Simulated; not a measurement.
```xyz
8
Lattice="3.1346 0.0000 0.0000 0.0000 6.2703 0.0000 0.0000 0.0000 4.4329" Properties=species:S:1:pos:R:3 pbc="T T T"
Al    0.0000    3.9012    4.4306
N     1.5673    3.8770    3.3609
Al    1.5673    2.3690    2.2142
N     0.0000    2.3932    1.1444
Ga    0.0000    0.8013    0.0024
N     1.5673    0.8214    3.2883
Ga    1.5673    5.4690    2.2188
N     0.0000    5.4489    1.0719
```

Space group Pmn2₁; started from the ordered alloy on zincblende lattice prototype, which need not be the ambient phase.

Level of theory: DFT, r2SCAN, plane waves, PAW.

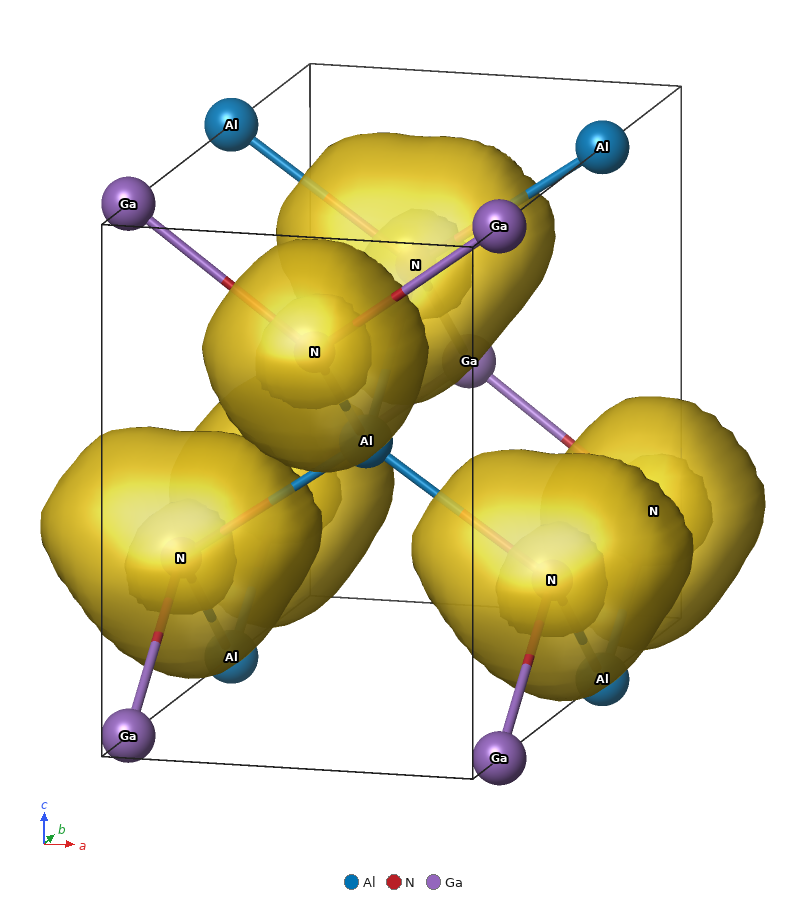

AlGaN2. Isosurface of the ELF at 0.7 (yellow), seen slightly off an axis. Only the valence region is drawn (cores and ρ < 0.01 e/Å³ removed). Sticks mark near contacts.

Core electrons are frozen (PAW), and the valence fields are smoothed inside the atomic spheres.

**Identify the bonds, lone pairs and shells in this picture.**

The surface consists of four regions on N in which the atom's valence shell and bonds are merged, counted in one cell of 8 atoms. Any copies at cell faces, edges or corners count once. Profiles from the grid: Al–N (1.88 Å): the ELF peaks at about 0.90 between the atoms: a shared but strongly polarised pair. Ga–N (1.94 Å): the ELF peaks at about 0.85 in the valence shell of N, 0.7 Å from its nucleus, and is about 0.50 at the midpoint.

**Does the calculation make it a metal, or give it a gap?**

It is gapped, with a Kohn–Sham gap of 3.2 eV at the computed k-points, an upper bound to the gap of this method.

Run time: the r2SCAN single point behind this (8 atoms in its input) took 11 s on 4 threads of Arm Neoverse V2, with a peak memory of 0.6 GiB. The command was `dft run input.yaml --threads 4 --pin off --max-ram 6451MiB --backend cpu --events-out ev --progress --plain --runs-dir out`. The host was shared with other jobs. The program was a development build.
